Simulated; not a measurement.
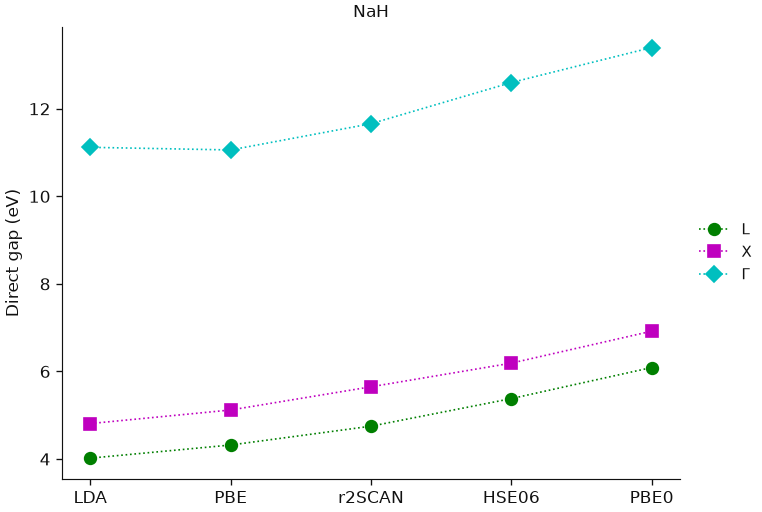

Direct gap at each named k point, by several methods on one cell of zincblende NaH, space group F-43m (No. 216), 2 atoms in the primitive cell, relaxed with r2SCAN; cubic a = 5.194 Å. All runs are without spin-orbit coupling and carry no moments. The smallest gap is indirect or lies off these points.

```csv
method,program,L (eV),X (eV),Γ (eV)
LDA,unnamed code,4.02,4.81,11.12
PBE,unnamed code,4.32,5.12,11.06
r2SCAN,unnamed code,4.75,5.65,11.66
HSE06,unnamed code,5.38,6.19,12.60
PBE0,unnamed code,6.09,6.92,13.40
```

Question: One method is left out: G0W0@PBE. Predict its row. It was run as: PBE, built-in PAW set, 6×6×6 k mesh, 420 eV cutoff, fixed occupations, G0W0 with empty bands 104, screening cutoff 120 eV and frequency treatment contour deformation.

Answer: It starts from PBE, whose row gives 4.32 eV at L. G0W0@PBE gives 6.50 eV at L, 7.38 eV at X and 13.18 eV at Γ, which is +2.18 eV from PBE at L.

Question: Does G0W0@PBE open these direct gaps by one amount over PBE?

Answer: The shifts are +2.18 eV at L, +2.26 eV at X and +2.12 eV at Γ: a spread of 0.13 eV on a mean of 2.19 eV, so one shift describes them well.

Question: How do the methods rank at L?

Answer: From low to high: LDA 4.02, PBE 4.32, r2SCAN 4.75, HSE06 5.38, PBE0 6.09, G0W0@PBE 6.50 eV.

Settings. LDA: built-in PAW set, 8×8×8 k mesh, 420 eV cutoff, fixed occupations. PBE: built-in PAW set, 8×8×8 k mesh, 420 eV cutoff, Fermi-Dirac smearing of 0.02 eV. r2SCAN: built-in PAW set, 8×8×8 k mesh, 500 eV cutoff, fixed occupations. HSE06: built-in PAW set, 6×6×6 k mesh, 420 eV cutoff, fixed occupations. PBE0: built-in PAW set, 6×6×6 k mesh, 420 eV cutoff, fixed occupations.

These are six of the 8 methods that were run on this cell. The usual form of NaH is rocksalt. LDA, r2SCAN, HSE06 and PBE0: the PAW data sets were made with another functional. LDA, GGA and most meta-GGA functionals understate gaps. PBE0: the k mesh is thin for exact exchange. G0W0@PBE: the k mesh is thin for GW. Over all k points computed the smallest gap is 3.27 eV in LDA, 3.61 eV in PBE, 4.05 eV in r2SCAN, 4.62 eV in HSE06, 5.32 eV in PBE0 and 5.79 eV in G0W0@PBE. The GW values are at finite bands, cutoffs and mesh, short of the basis limit.

Run times: 6 timed runs behind this (inputs of 2 atoms) took 0.85 to 39 s of wall time each (median 9.6 s), on 2 threads of Arm Neoverse V1. Of these: LDA single point, 0.85 s; PBE band structure, 1.2 s; r2SCAN single point, 1.9 s; PBE0 single point, 17 s; HSE06 single point, 18 s. Launch command: `dft run input.yaml --threads 2 --pin off --max-ram 2211MiB --backend cpu --events-out ev --progress --plain --runs-dir out`. The times give a sense of scale, and aren't a controlled comparison. The hosts were shared, so the times are rough. The program was a development build.
